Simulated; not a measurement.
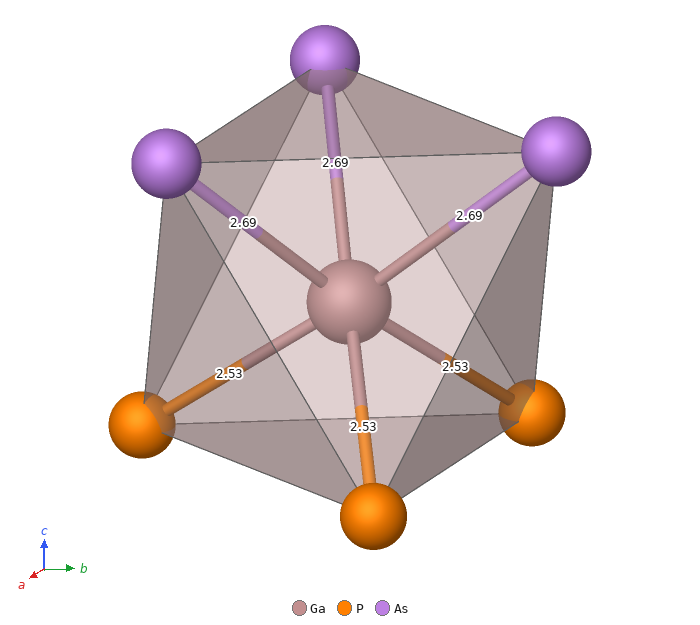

Coordination of Ga in Ga2AsP (P6_3/mmc); bond lengths in Å. The shape measure S (0 to 100) is the computed least-squares distance from an ideal polyhedron; S = 0 means ideal. Origin: the end point of a relaxation with the program, DFT, PBEsol, plane waves, PAW.

> Name the coordination polyhedron and say how regular it is.

GaP3As3: a slightly distorted octahedron (coordination number 6, S = 0.12; next best trigonal prism, S = 16.0).

Time and hardware: the PBEsol relaxation behind this (8 atoms in its input) took 29 s of wall time on 2 threads of AMD EPYC 7R13 (Zen 3), with a peak memory of 0.69 GiB. The host was shared with other jobs. The program was a development build.
